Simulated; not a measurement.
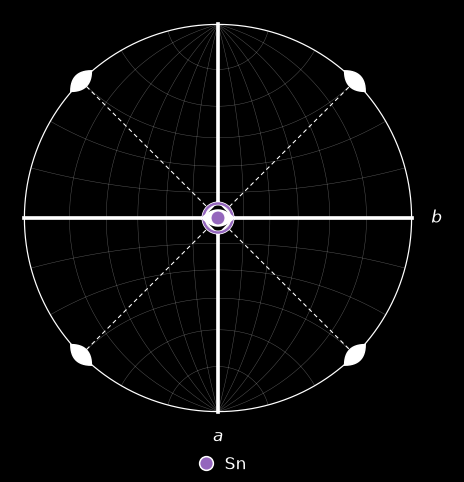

Directions from one oxygen atom at (0, 0, 1/4) to its bonded neighbours, in stereographic projection down c (filled: above the plane of the page or in it, open: below). Crystal: SnO2, the end point of a relaxation with the program, DFT PBE, scalar-relativistic, plane waves, PAW; the starting structure was generated, so it need not be a known form of this composition. Geometry calculated from the standardised cell; symmetry tolerance 0.002 Å.

Neighbours are counted up to 2.50 Å for Sn. The symmetry elements of the site are drawn in: heavy lines are mirror planes (a heavy rim: a mirror in the plane of the page); lens, triangle, square and hexagon are 2-, 3-, 4- and 6-fold axes, a lens in an open square is −4, a triangle in an open hexagon −6; thin dashed diameters join the ends of axes that lie in the page; a small open circle marks inversion.

```cif
data_structure
_symmetry_space_group_name_H-M 'P 1'
_symmetry_Int_Tables_number 1
_cell_length_a 3.9519
_cell_length_b 3.9519
_cell_length_c 7.8334
_cell_angle_alpha 90.000
_cell_angle_beta 90.000
_cell_angle_gamma 90.000
_cell_volume 122.34
loop_
_atom_site_label
_atom_site_type_symbol
_atom_site_fract_x
_atom_site_fract_y
_atom_site_fract_z
_atom_site_occupancy
Sn1 Sn 0.00000 0.00000 0.00000 1
Sn2 Sn 0.00000 0.00000 0.50000 1
O1 O 0.50000 0.00000 0.00000 1
O2 O 0.00000 0.50000 0.50000 1
O3 O 0.00000 0.00000 0.25000 1
O4 O 0.00000 0.00000 0.75000 1
```

Question: How many neighbours are there, and at what angles?

Answer: 2: 2 Sn at 1.96 Å. Angles between bonds: 180° (1×).

Question: What is the site's symmetry in the crystal?

Answer: Point group -42m (D2d), order 8: one −4 axis, two twofold axes, two mirror planes. In No. 131, P4₂/mmc this is Wyckoff position 2e.

The PBE cell relaxation behind this (6 atoms in its input) needed 89 s (wall time) on one thread of Arm Neoverse V2, with a peak memory of 0.52 GiB. The command was `dft run input.yaml --threads 1 --pin off --max-ram 2048MiB --backend cpu --events-out ev --progress --plain --runs-dir out`. The host was shared, and the program was a development build.
